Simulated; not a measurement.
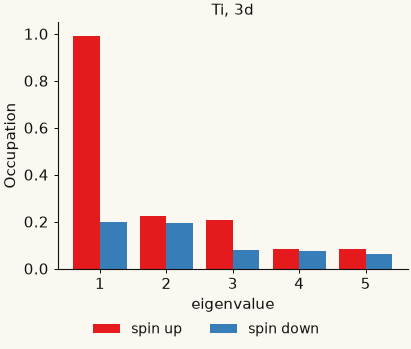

Eigenvalues of the local occupation matrix of the d shell (Löwdin-orthogonalised atomic projectors).

System: LiTiO₂, space group R-3m (No. 166), 4 atoms in the cell, NaFeO2 type.

```cif
data_structure
_symmetry_space_group_name_H-M 'R-3m:H'
_symmetry_Int_Tables_number 166
_cell_length_a 2.9766
_cell_length_b 2.9766
_cell_length_c 16.2092
_cell_angle_alpha 90.000
_cell_angle_beta 90.000
_cell_angle_gamma 120.000
_cell_volume 124.37
loop_
_atom_site_label
_atom_site_type_symbol
_atom_site_symmetry_multiplicity
_atom_site_Wyckoff_symbol
_atom_site_fract_x
_atom_site_fract_y
_atom_site_fract_z
_atom_site_occupancy
Li1 Li 3 b 0.66667 0.33333 0.83333 1
Ti1 Ti 3 a 0.00000 0.00000 0.00000 1
O1 O 6 c 0.33333 0.66667 0.93337 1
```

Computed with an electronic-structure code: DFT PBE+U, scalar-relativistic, plane waves, PAW, Ueff = 8 eV on Ti d, spin-polarised, 7×7×7 k mesh, Gaussian smearing of 0.05 eV.

> What configuration do these occupations show?

Counting eigenvalues over 0.6 as filled, Ti has 1 filled d state (d¹), 1 up and 0 down; the eigenvalues sum to 2.2. The small eigenvalues come from mixing with neighbours' orbitals.

Start of the run: random orbitals: random, high filling. Such runs often end in metastable states, so this need not be the lowest one. The atoms aren't at rest in this cell (largest force 2.0 eV/Å), so the relaxed material can differ. The shell occupations typed at the start changed during the run. The occupations of the open shells lower the symmetry of the state. The cell is at 15 GPa in this functional.

Time and hardware: the run behind this (4 atoms in its input) took 35 s of wall time on 2 threads of AMD EPYC 9R45 (Zen 5), with a peak memory of 0.92 GiB. The command was `dft run input.yaml --threads 2 --pin off --max-ram 3072MiB --backend cpu --events-out ev --progress --plain --runs-dir out`. The host was shared, and the program was a development build.
